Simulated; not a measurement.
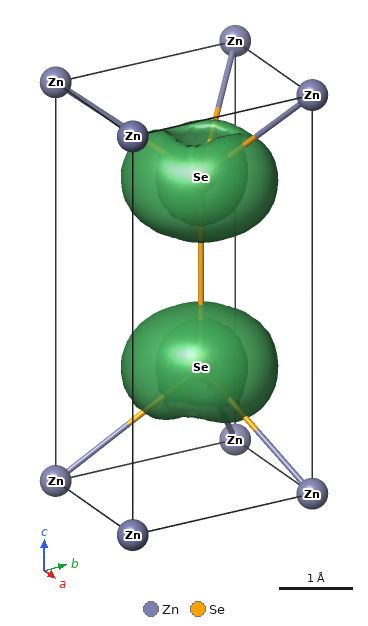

Figure. ZnSe₂. Isosurface of the electron localisation function at 0.75 (green), seen slightly off an axis. Only the valence region is drawn (cores and ρ < 0.01 e/Å³ removed). Sticks mark near contacts.

Space group P-6m2; a cell that goes back to a database of computed crystals (as listed there, or changed since), not necessarily the ambient phase; started from the MoS2-187 prototype, which need not be the ambient phase.

Computed with DFT, PBEsol, plane waves, PAW.

In a PAW calculation such maps are meaningful between the atoms, not at the nuclei.

Where are the electrons localised?

At this value the surface marks out two regions wrapped around Se (the valence shell of each), counted in one cell of 3 atoms. Any copies at cell faces, edges or corners count once. Along the contacts the grid gives the following. Zn–Se (2.57 Å): the ELF is about 0.50 at the midpoint. Se–Se (2.69 Å): the ELF is about 0.45 at the midpoint.

Time and hardware: the PBEsol relaxation behind this (3 atoms in its input) took 87 s of wall time on 2 threads of Arm Neoverse V2, with a peak memory of 0.36 GiB. The host was shared, and the program was a development build.
